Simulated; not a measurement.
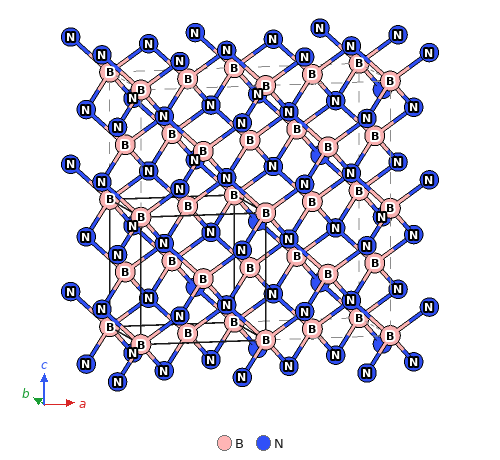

System BN (space group F-43m, No. 216); source of the atomic positions: the geometry relaxed with DFT, PBE, PAW with the program's default frozen-core files, scalar-relativistic; the starting structure was generated, so it need not be a known form of this composition.

Bonds are taken as B–N below 1.8 Å; no other contact counts. Simplification: prune 0- and 1-connected atoms, fold 2-connected ones into links.

Question: What kind of net remains, and which atoms are its nodes?

Answer: A uninodal 4-connected, three-periodic net: B and N are 4-connected nodes.

Question: Which named net is it?

Answer: It is the dia net, known from diamond, zinc blende and cristobalite.

Question: Is the net interpenetrated?

Answer: It is a single net, without interpenetration.

Question: Give the point symbol of each node (shortest cycle at each angle).

Answer: B and N: 6⁶.

Question: Give the first five terms of the coordination sequence (nodes one, two, three … edges away).

Answer: B and N: 4, 12, 24, 42, 64.

Time and hardware: the run behind this (2 atoms in its input) needed 17 s (wall time) on one thread (processor not recorded). Command: `dft run input.yaml --threads 1 --pin off --max-ram 2048MiB --backend cpu --events-out ev --progress --plain --runs-dir out`. The program was a development build.
